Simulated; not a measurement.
# Calculations on HRu12

### Relaxation

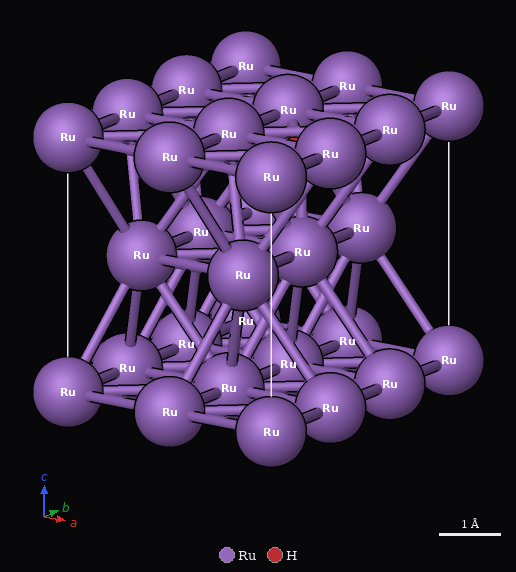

This is the input geometry for a relaxation of a defect cell of composition HRu$_{12}$. A ball-and-stick model of the cell of the calculation, seen slightly off an axis.

It is an interstitial H in hcp Ru. The run prepares the start of a later molecular dynamics calculation, from a guessed geometry.

Computed with an electronic-structure code, DFT PBE-D3(BJ), scalar-relativistic, plane waves, PAW.

Input
```yaml
crystal:
  lattice:
    - [5.4, 0.0, 0.0]
    - [-4.05, 7.014806, 0.0]
    - [0.0, 0.0, 4.2768]
  atoms:
    - { symbol: Ru, position: [0.0, 0.0, 0.0] }
    - { symbol: Ru, position: [0.1666667, 0.2222222, 0.5] }
    - { symbol: Ru, position: [0.0, 0.3333333, 0.0] }
    - { symbol: Ru, position: [0.1666667, 0.5555556, 0.5] }
    - { symbol: Ru, position: [0.0, 0.6666667, 0.0] }
    - { symbol: Ru, position: [0.1666667, 0.8888889, 0.5] }
    - { symbol: Ru, position: [0.5, 0.0, 0.0] }
    - { symbol: Ru, position: [0.6666667, 0.2222222, 0.5] }
    - { symbol: Ru, position: [0.5, 0.3333333, 0.0] }
    - { symbol: Ru, position: [0.6666667, 0.5555556, 0.5] }
    - { symbol: Ru, position: [0.5, 0.6666667, 0.0] }
    - { symbol: Ru, position: [0.6666667, 0.8888889, 0.5] }
    - { symbol: H, position: [0.668587, 0.5529624, 0.9003243] }
basis:
  ecutwfc: 420.0
kpoints:
  mp_grid: { grid: [2, 2, 3] }
hamiltonian:
  xc: pbe
  dispersion: d3bj
scf:
  occupations: { method: fermi_dirac, width: 0.1 }
  lower_state_search: "off"
relax:
  f_tol: 0.08
  max_steps: 25
  adjacent_minimum: "off"
```

Run as
```bash
dft run input.yaml --threads 2 --pin off --max-ram 5120MiB --backend cpu --events-out ev --progress --plain --runs-dir out
```

Predict the outcome.

After 3 geometry steps the energy has fallen by 0.489 eV per cell of the calculation. Largest force component: 2.9 eV/Å at the start, 0.072 eV/Å at the end. Ru5 moves most: 0.10 Å roughly along [2 1 1]. Largest moves by element: Ru 0.10 Å, H 0.08 Å. The lattice vectors keep their values. Among the contacts that change: Ru5–Ru9 2.700 → 2.877 Å, Ru5–Ru10 2.646 → 2.816 Å, Ru9–Ru11 2.700 → 2.859 Å, Ru10–Ru11 2.646 → 2.792 Å. Bond angles that change, for instance: Ru5–H13–Ru10 105.7° → 109.3°, Ru10–H13–Ru11 104.1° → 107.4°, Ru5–H13–Ru9 114.7° → 112.2°. Cost: 13 s on 2 threads of AMD EPYC 7R13 Processor (Zen 3) (shared host), peak memory 0.57 GiB.

The structure at the end:

```
Ru H
1.0
     5.40000    0.00000    0.00000
    -4.05000    7.01481    0.00000
     0.00000    0.00000    4.27680
Ru H
12 1
Direct
  0.99709 0.99869 0.00079
  0.15956 0.21966 0.50289
  0.99998 0.33367 0.00057
  0.16423 0.55264 0.50219
  0.02067 0.67518 0.00886
  0.16976 0.89213 0.50431
  0.50516 0.00206 0.00068
  0.66950 0.22108 0.50283
  0.48871 0.31940 0.00692
  0.66406 0.55326 0.47842
  0.49424 0.67414 0.00640
  0.66566 0.88913 0.50377
  0.66997 0.55525 0.88170
```

After the run, drawn alike:

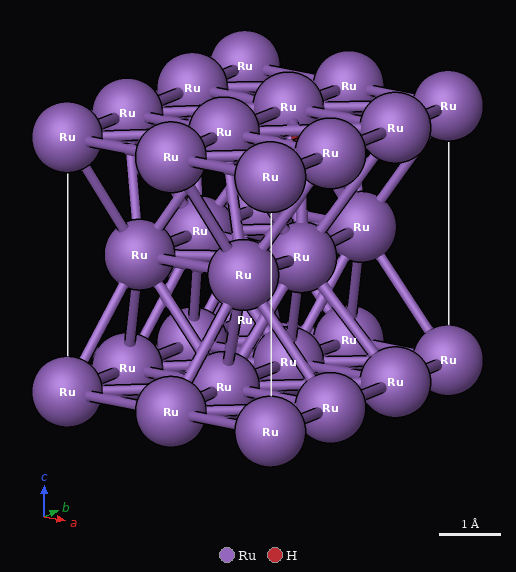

Limits of the set-up: the k-point mesh may be coarse for a cell with partly filled bands; the periodic images lie only 4.3 Å apart, so the values are limited by the cell's size.

### Dynamics

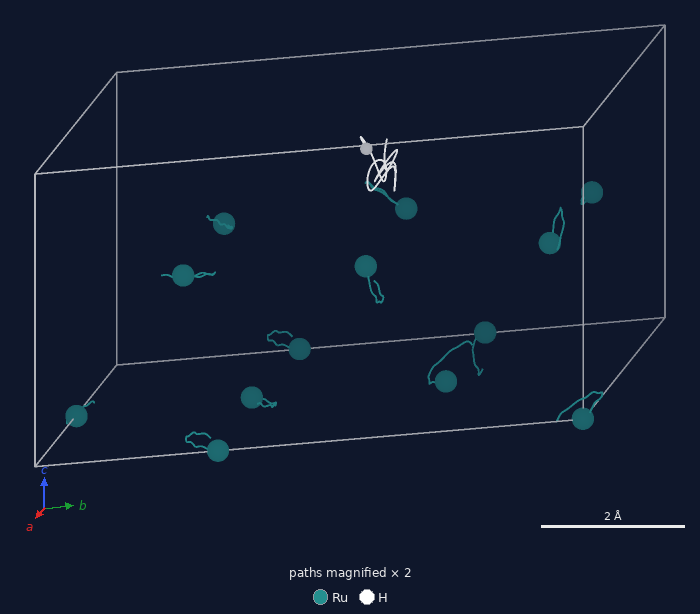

Molecular dynamics of Ru with an interstitial H (13 atoms in the cell), 100 fs long. Lines trace each atom's path, in the colour of its element; spheres stand at the starting positions. The excursions are magnified 2 times. Seen slightly off an axis in the simulation cell.

Method: DFT PBE-D3(BJ), scalar-relativistic, plane waves, PAW. Run with plane-wave cutoff 420 eV; k-point mesh 2 × 2 × 3; Fermi-Dirac smearing 0.002 eV; constant energy (NVE); velocities drawn for 3000 K; time step 0.5 fs.

Input
```yaml
crystal:
  lattice:
    - [5.4, 0.0, 0.0]
    - [-4.05, 7.014806, 0.0]
    - [0.0, 0.0, 4.2768]
  atoms:
    - { symbol: Ru, position: [-0.00290858, -0.00131253, 0.00078638] }
    - { symbol: Ru, position: [0.15955889, 0.21965676, 0.50289162] }
    - { symbol: Ru, position: [-2.388e-05, 0.33366928, 0.00057031] }
    - { symbol: Ru, position: [0.16422958, 0.5526403, 0.5021916] }
    - { symbol: Ru, position: [0.02067473, 0.67518026, 0.00885639] }
    - { symbol: Ru, position: [0.16975605, 0.89213483, 0.50430711] }
    - { symbol: Ru, position: [0.50516413, 0.00206289, 0.00068485] }
    - { symbol: Ru, position: [0.66950424, 0.22108345, 0.50282879] }
    - { symbol: Ru, position: [0.48871042, 0.31939864, 0.00691937] }
    - { symbol: Ru, position: [0.66405947, 0.55326485, 0.47842365] }
    - { symbol: Ru, position: [0.49423652, 0.67413837, 0.0063992] }
    - { symbol: Ru, position: [0.66565706, 0.88913245, 0.50376838] }
    - { symbol: H, position: [0.66996858, 0.55524626, 0.88169668] }
basis:
  ecutwfc: 420.0
kpoints:
  mp_grid: { grid: [2, 2, 3] }
hamiltonian:
  xc: pbe
  dispersion: d3bj
scf:
  occupations: { method: fermi_dirac, width: 0.002 }
  lower_state_search: "off"
  max_iter: 53
md:
  timestep: 0.5
  n_steps: 200
  ensemble: nve
  temperature: 3000.0
  initial_velocities: maxwell_boltzmann
  seed: 551204
```

Launched with:
```bash
dft run input.yaml --threads 2 --pin off --max-ram 5120MiB --backend cpu --events-out ev --progress --plain --runs-dir out
```

### How do the atoms move?

In the second half of the run the atoms are, in the root-mean-square, this far from where they began (common drift taken out): H 0.42 Å, Ru 0.20 Å. The run lasts only 100 fs, too short to tell vibration from diffusion. The smearing is very narrow for so coarse a k-point mesh, which makes the forces of a metal noisy.

Limits of the set-up: the k-point mesh may be coarse for a cell with partly filled bands; the periodic images lie only 4.3 Å apart, so the values are limited by the cell's size.

### Dynamics

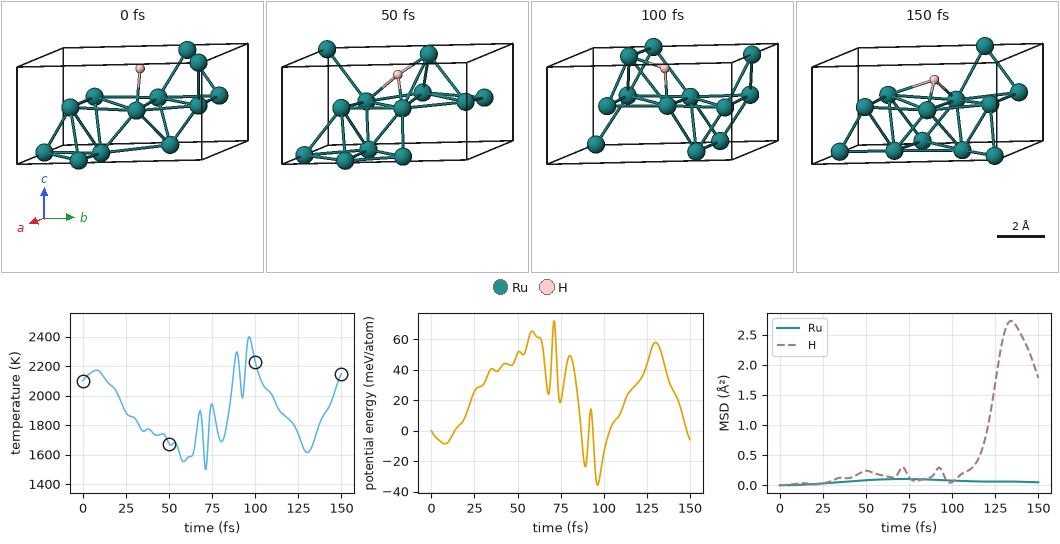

First-principles dynamics of Ru with an interstitial H (13 atoms in the cell), 150 fs long. It starts from the last geometry of an earlier run, with fresh velocities. Frames and the history of the run. Style: ball-and-stick. Shown: the simulation cell, slightly off an axis. Atoms that leave the cell re-enter on the other side. Bonds to atoms that aren't drawn are left out.

Method: DFT PBE-D3(BJ), scalar-relativistic, plane waves, PAW. Settings: plane-wave cutoff 420 eV; k-point mesh 2 × 2 × 3; Fermi-Dirac smearing 0.1 eV; constant energy (NVE); velocities drawn for 2100 K; time step 0.5 fs.

Question: What happens in this trajectory?

Answer: Over the second half the temperature averages 1938 K (spread ±200 K). The potential energy in the second half lies on average 19.4 meV per atom above the first frame. In the second half of the run the atoms are, in the root-mean-square, this far from where they began (common drift taken out): H 1.00 Å, Ru 0.27 Å. The run lasts only 150 fs, too short to tell vibration from diffusion.

Limits of the set-up: the k-point mesh may be coarse for a cell with partly filled bands; the periodic images lie only 4.3 Å apart, so the values are limited by the cell's size.
